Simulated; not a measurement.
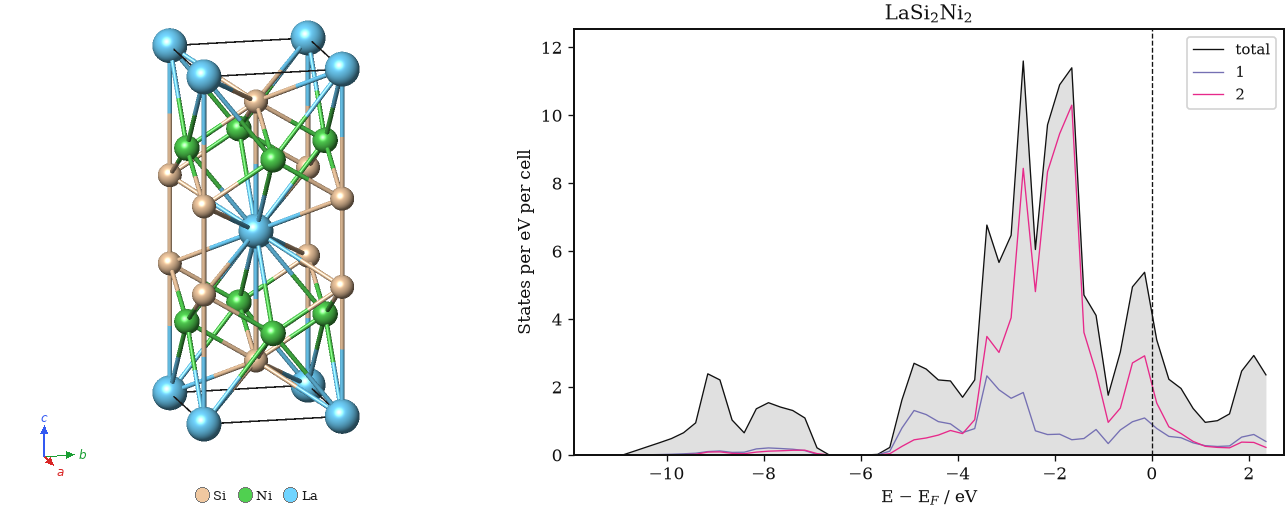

Density of states, beside the structure. Energies are counted from the Fermi level. The partial curves are projected on Löwdin-orthogonalised atomic shells.

The material is LaSi$_{2}$Ni$_{2}$, space group I4/mmm, 5 atoms in the cell, a structure borrowed from another compound.

Computed with an electronic-structure code: DFT with r2SCAN, PAW plane waves, no spin polarisation, 9×9×9 k mesh, 500 eV cutoff.

The numbered curves are projections. Which is which? The candidates: Ni 3d, Si 3p.

1 is Si 3p; 2 is Ni 3d.

What is the density of states at the Fermi level?

It is a metal. The density of states at the Fermi level isn't well fixed here: it changes fast, and within 0.3 eV it runs from 2.5 to 5.4 per eV and cell.

The run has no spin polarisation, so a magnetic state may lie lower. The structure was built from a prototype or by substitution, so it need not be a known phase. The atoms aren't at rest in this cell (largest force 0.7 eV/Å), so the relaxed material can differ.

Time and hardware: the run behind this (5 atoms in its input) took 49 s (wall time) on one thread (processor not recorded). The program was a development build.
